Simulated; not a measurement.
**Two runs on ZrS2**

System: ZrS2 (R-3m, 3 atoms in the cell).
Method of run 1: DFT, PBE, plane waves, PAW, no spin polarisation.

The structure was built on a prototype by a generator. The geometry comes from this level: r2SCAN (a point of a series of strains). Text and figures count atoms from 1; the logs count them from 0 in places.

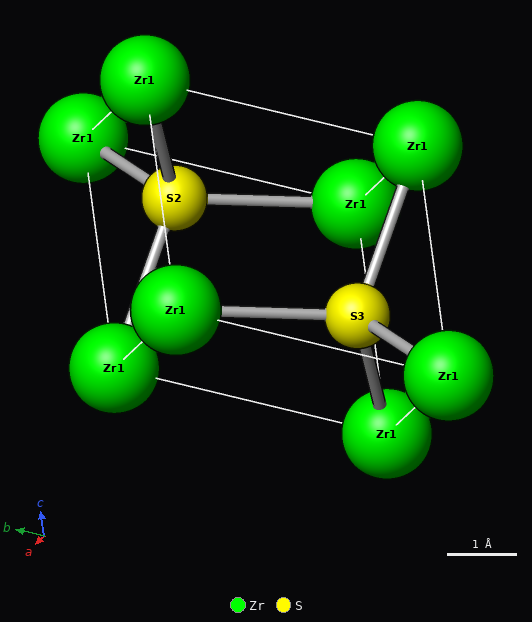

Figure 1. The structure as given in the input (ball-and-stick view of the reduced cell, seen at an oblique angle; atoms are numbered from 1 in the order of the input). Near neighbours in the crystal (not all of them lie inside the picture): Zr has 8 S at 2.72 to 2.73 Å; S has 4 Zr at 2.72 to 2.73 Å.

## The input, run 1
```yaml
crystal:
  lattice:
    - [0.0208557626, 3.1492201561, 3.1492201561]
    - [3.1492201561, 0.0208557626, 3.1492201561]
    - [3.1492201561, 3.1492201561, 0.0208557626]
  atoms:
    - { symbol: Zr, position: [0.0, 0.0, 0.0] }
    - { symbol: S, position: [0.249191868, 0.249191868, 0.249191868] }
    - { symbol: S, position: [0.750808132, 0.750808132, 0.750808132] }
kpoints:
  mp_grid: { grid: [8, 8, 8] }
  band_path:
    path:
      - [0.0, 0.0, 0.0]
      - [0.5, 0.0, 0.5]
      - [0.625, 0.25, 0.625]
      - [0.375, 0.375, 0.75]
      - [0.5, 0.5, 0.5]
      - [0.5, 0.25, 0.75]
      - [0.525, 0.05, 0.525]
      - [-0.025391, 0.46875, -0.491536]
    npoints: 1
hamiltonian:
  xc: pbe
scf:
  occupations: { method: fermi_dirac, width: 0.02 }
  n_extra_bands: 4
output:
  forces: true
  stress: true
  eigenvalues: true
  write_density: true
  write_potential: true
  elf: true
  volumetric_format: npy
```

Command:
```bash
dft run input.yaml --threads 4 --pin off --max-ram 4608MiB --backend cpu --events-out ev --progress --plain --runs-dir out
```

Hardware: 4 threads of Intel Xeon @ 2.50GHz (Skylake/Cascade Lake), 189 GiB of memory available, shared host.

## Output, shortened to warnings, some set-up lines, iterations and results (run 1)
```
Basis set: ecut = 420 eV, 1243 PW (Γ), exchange–correlation on 60×60×60 points (8 copies of the dense FFT grid, shifted against one another)
Symmetry: 12 space group operations
k-points: 65 of 512
Initial density: superposition of atomic densities (neutral atoms: chi_scale 0, normalization atom), corrected by the library's trained network
[...]
SCF iter   1: F=—  HF=-5991.809022 eV  |F-HF|=—  |Δ(HF+E_count)|=         —  Δρ=4.11e-3  dr2=1.63e-2  ethr=1.77e-3  ⟨swp⟩=6.3  Hψ=5895  notcnv=0
SCF iter   2: F=—  HF=-5991.809779 eV  |F-HF|=—  |Δ(HF+E_count)|=   7.58e-4  Δρ=3.59e-3  dr2=1.53e-2  ethr=6.80e-5  ⟨swp⟩=3.3  Hψ=2459  notcnv=0
SCF iter   3: F=—  HF=-5991.806911 eV  |F-HF|=—  |Δ(HF+E_count)|=   2.87e-3  Δρ=1.20e-3  dr2=5.90e-4  ethr=6.36e-5  ⟨swp⟩=2.0  Hψ=1659  notcnv=0
SCF iter   4: F=—  HF=-5991.807723 eV  |F-HF|=—  |Δ(HF+E_count)|=   8.12e-4  Δρ=1.86e-4  dr2=9.48e-6  ethr=2.46e-6  ⟨swp⟩=2.0  Hψ=1705  notcnv=0
SCF iter   5: F=—  HF=-5991.807823 eV  |F-HF|=—  |Δ(HF+E_count)|=   1.01e-4  Δρ=3.53e-5  dr2=5.95e-7  ethr=3.95e-8  ⟨swp⟩=2.2  Hψ=1734  notcnv=0
SCF iter   6: F=-5991.807825 eV  HF=-5991.807825 eV  |F-HF|=1.08e-8  |Δ(HF+E_count)|=   1.94e-6  Δρ=1.13e-5  dr2=6.10e-8  ethr=4.17e-10  ⟨swp⟩=10.1  Hψ=8139  notcnv=0
SCF 1 converged in 6 iterations: F = -5991.807825 eV  dr2 = 6.10e-8
NSCF: frozen V_eff on 8 k-points
SCF converged after 6 iterations
Free energy (F): -5991.807825 eV
Harris-Foulkes:  -5991.807825 eV  (|F-HF|=1.08e-8)
Internal energy: -5991.807394 eV  (E = F + TS)
E sigma→0 (E₀):  -5991.807609 eV
Entropy (-TS):   -0.000432 eV (-0.144 meV/atom)
Fermi energy:    9.852815 eV
--- Per-component energies (eV) ---
  E_band       = -127.940881
  E_kinetic    = 545.968640
  E_local      = -989.979538  (includes V_loc(G=0)·N_el)
  E_nonlocal   = 134.904722
  E_hartree    = 318.689217
  E_xc         = -356.959767
  E_vxc        = -367.175592  (∫ρ·V_xc dr)
  E_paw        = -4153.707388  (= ΣΔE_a)
  E_vpaw       = -89.033874  (= ΣTr[D̂ρ^β])
  E_aug_tail   = 0.000026  (compensation charges beyond the density's cutoff)
  E_ewald      = -1490.723306
  E_smearing   = -0.000432  (= −TS)
  E_closure    = 0.000000  (closes the sum)
  Σ components = -5991.807825   (vs F -5991.807825, Δ=0.00e0)
--- Forces (eV/Å), atoms counted from 1 ---
  atom   1  Zr     0.00000000    -0.00000000    -0.00000000
  atom   2  S     -0.00241743    -0.00241743    -0.00241743
  atom   3  S      0.00241743     0.00241743     0.00241743
  max |Σ_I F_I| component: 1.86e-17 eV/Å
--- Stress (GPa, compression-positive) ---
       -0.728371       0.007223       0.007223
        0.007223      -0.728371       0.007223
        0.007223       0.007223      -0.728371
  P = ⅓ Tr σ = -0.7284 GPa (-7.284 kbar)
```

Run 2 used a changed input.

## The two runs side by side

```csv
quantity,run 1,run 2
outcome,converged,converged
free energy per atom (eV),−1997.2693,−2003.7220
gap on the mesh (eV),0.00,0.16
pressure (GPa),−0.73,−1.10
largest force (eV/Å),0.004,0.001
SCF iterations,6,7
irreducible k-points,65,65
plane waves at Γ,1243,1537
wall time (shared host),4.2 s,9.3 s
```

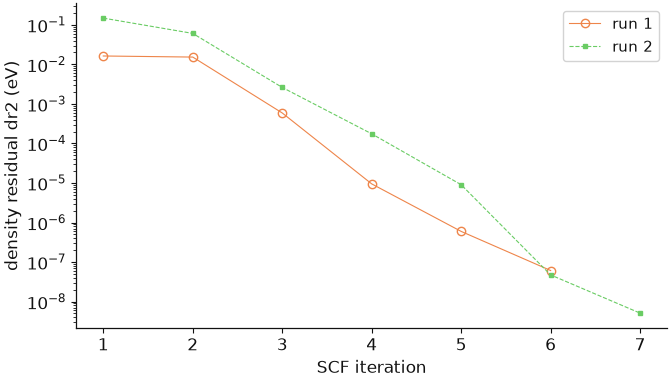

Figure 2. Convergence of the two runs: density residual dr2 against the SCF iteration. Run 1 takes 6 iterations in all, and run 2 takes 7.

What was changed in the input?

The change (lines with − go, lines with + come):
```diff
-  xc: pbe
+  xc: r2scan
```

The total energies belong to different methods, so their difference says nothing on which is more stable or more accurate. A gap of 0.16 eV opens on the mesh, where run 1 has none. The pressure goes from −0.73 to −1.10 GPa. The functional changes from PBE to r2SCAN. The SCF takes 7 iterations against 6. The default cutoff goes from 420 to 500 eV with the change. The plane waves at Γ go from 1243 to 1537. On the same kind of shared host run 2 took about 2.2 times as long.

## Output, shortened to warnings, some set-up lines, iterations and results (run 2)
```
Basis set: ecut = 500 eV, 1537 PW (Γ), exchange–correlation on 144×144×144 points (64 copies of the dense FFT grid, shifted against one another)
Symmetry: 12 space group operations
k-points: 65 of 512
Initial density: superposition of atomic densities (neutral atoms: chi_scale 0, normalization atom), corrected by the library's trained network
[...]
SCF iter   1: F=—  HF=-6011.136970 eV  |F-HF|=—  |Δ(HF+E_count)|=         —  Δρ=1.09e-2  dr2=1.48e-1  dr2_τ=2.89e-2  ethr=1.77e-3  ⟨swp⟩=6.1  Hψ=6100  notcnv=0
SCF iter   2: F=—  HF=-6011.178486 eV  |F-HF|=—  |Δ(HF+E_count)|=   4.15e-2  Δρ=7.48e-3  dr2=6.07e-2  dr2_τ=1.21e-2  ethr=6.19e-4  ⟨swp⟩=3.9  Hψ=2776  notcnv=0
SCF iter   3: F=—  HF=-6011.165209 eV  |F-HF|=—  |Δ(HF+E_count)|=   1.33e-2  Δρ=2.43e-3  dr2=2.61e-3  dr2_τ=1.48e-4  ethr=2.53e-4  ⟨swp⟩=2.1  Hψ=1688  notcnv=0
SCF iter   4: F=—  HF=-6011.166130 eV  |F-HF|=—  |Δ(HF+E_count)|=   9.22e-4  Δρ=5.40e-4  dr2=1.75e-4  dr2_τ=1.78e-5  ethr=1.09e-5  ⟨swp⟩=2.0  Hψ=1665  notcnv=0
SCF iter   5: F=—  HF=-6011.166143 eV  |F-HF|=—  |Δ(HF+E_count)|=   1.30e-5  Δρ=1.06e-4  dr2=9.03e-6  dr2_τ=2.64e-7  ethr=7.31e-7  ⟨swp⟩=2.3  Hψ=1465  notcnv=0
SCF iter   6: F=—  HF=-6011.166143 eV  |F-HF|=—  |Δ(HF+E_count)|=   2.31e-7  Δρ=1.28e-5  dr2=4.72e-8  dr2_τ=1.30e-8  ethr=4.17e-10  ⟨swp⟩=8.6  Hψ=8169  notcnv=0
SCF iter   7: F=-6011.166143 eV  HF=-6011.166143 eV  |F-HF|=9.82e-10  |Δ(HF+E_count)|=   5.53e-8  Δρ=3.50e-6  dr2=5.10e-9  dr2_τ=7.92e-10  ethr=1.97e-10  ⟨swp⟩=6.0  Hψ=6323  …
SCF 1 converged in 7 iterations: F = -6011.166143 eV  dr2 = 5.10e-9
NSCF: frozen V_eff on 8 k-points
SCF converged after 7 iterations
Free energy (F): -6011.166143 eV
Harris-Foulkes:  -6011.166143 eV  (|F-HF|=9.82e-10)
Internal energy: -6011.166107 eV  (E = F + TS)
E sigma→0 (E₀):  -6011.166125 eV
Entropy (-TS):   -0.000037 eV (-0.012 meV/atom)
Fermi energy:    9.879592 eV
--- Per-component energies (eV) ---
  E_band       = -144.062219
  E_kinetic    = 545.021830
  E_local      = -986.092248  (includes V_loc(G=0)·N_el)
  E_nonlocal   = 133.842280
  E_hartree    = 316.483949
  E_xc         = -340.453752
  E_vxc        = -401.186591  (∫ρ·V_xc dr)
  E_paw        = -4188.860596  (= ΣΔE_a)
  E_vpaw       = -89.578681  (= ΣTr[D̂ρ^β])
  E_aug_tail   = 0.000012  (compensation charges beyond the density's cutoff)
  E_vtau       = 20.962597  (kinetic-family band-sum trace: ∫τ·v_τ [+ j·A + Jᵃ·Aᵃ] dr)
  E_ewald      = -1490.723306
  E_core_change = -0.384275  (= ΣΔE_core)
  E_smearing   = -0.000037  (= −TS)
  E_closure    = 0.000000  (closes the sum)
  Σ components = -6011.166143   (vs F -6011.166143, Δ=0.00e0)
--- Forces (eV/Å), atoms counted from 1 ---
  atom   1  Zr     0.00000000     0.00000000    -0.00000000
  atom   2  S      0.00032795     0.00032795     0.00032795
  atom   3  S     -0.00032795    -0.00032795    -0.00032795
  max |Σ_I F_I| component: 1.85e-17 eV/Å
--- Stress (GPa, compression-positive) ---
       -1.103813       0.000879       0.000879
        0.000879      -1.103813       0.000879
        0.000879       0.000879      -1.103813
  P = ⅓ Tr σ = -1.1038 GPa (-11.038 kbar)
```
